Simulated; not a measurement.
```
Al O
1.0
     9.44000    0.00000    0.00000
     0.00000    2.84000    0.00000
     0.00000    0.00000    4.42000
Al O
4 8
Direct
  0.14279 0.25000 0.91444
  0.85721 0.75000 0.08556
  0.35721 0.75000 0.41444
  0.64279 0.25000 0.58556
  0.80409 0.25000 0.33954
  0.19591 0.75000 0.66046
  0.69591 0.75000 0.83954
  0.30409 0.25000 0.16046
  0.93989 0.25000 0.83421
  0.06011 0.75000 0.16579
  0.56011 0.75000 0.33421
  0.43989 0.25000 0.66579
```

Space group Pnma; computed pressure about −9 GPa in this cell.

All numbers below come from DFT, r2SCAN, plane-wave PAW, default files, scalar-relativistic, frozen cores.

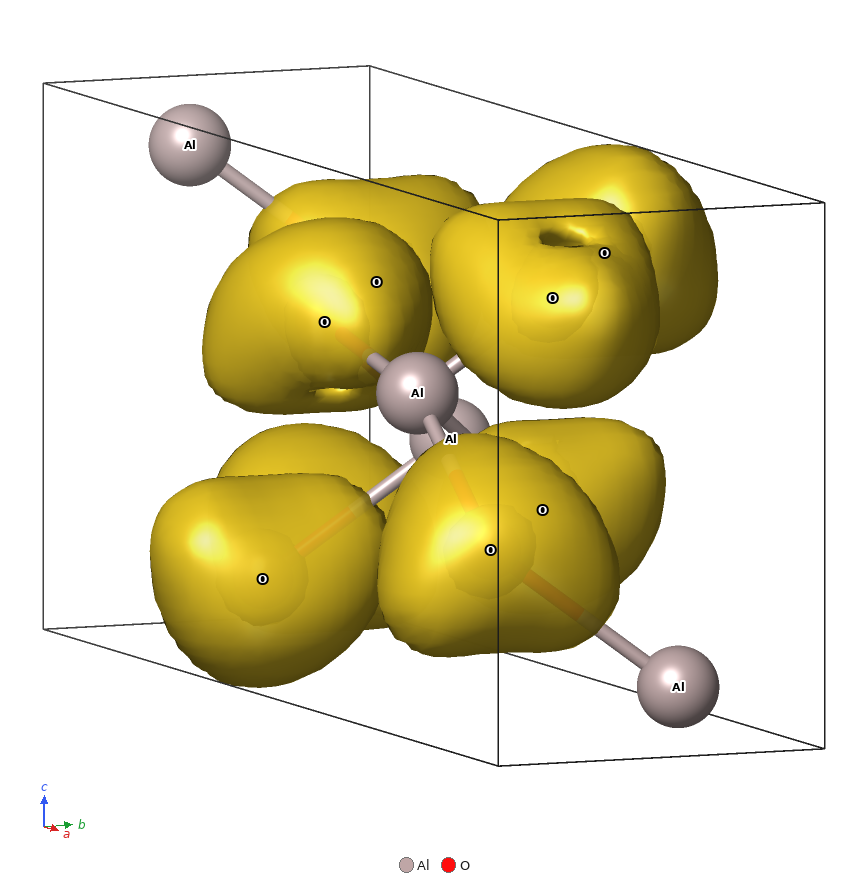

AlO2. Isosurface of the electron localisation function at 0.7 (yellow), seen slightly off an axis. Only the valence region is drawn (cores and ρ < 0.01 e/Å³ removed). Sticks mark near contacts.

Question: Where are the electrons localised?

Answer: The ELF exceeds this value in eight regions on O in which the atom's valence shell and bonds are merged, counted in one cell of 12 atoms. Any copies at cell faces, edges or corners count once.

Values along some short contacts:
Al–O (1.87 Å): the ELF peaks at about 0.90 in the valence shell of O, 0.7 Å from its nucleus, and is about 0.85 at the midpoint. Al–O (1.95 Å): the ELF peaks at about 0.85 in the valence shell of O, 0.7 Å from its nucleus, and is about 0.75 at the midpoint.

Question: Does the calculation make it a metal, or give it a gap?

Answer: It is metallic or semimetallic at this level of theory: no gap opens.

Cost: the run behind this (12 atoms in its input) needed 56 s on one thread of Intel Xeon Platinum 8488C (Sapphire Rapids), with a peak memory of 0.93 GiB. Command: `dft run input.yaml --threads 1 --pin off --max-ram 3072MiB --backend cpu --events-out ev --progress --plain --runs-dir out`. The host was shared with other jobs. The program was a development build.
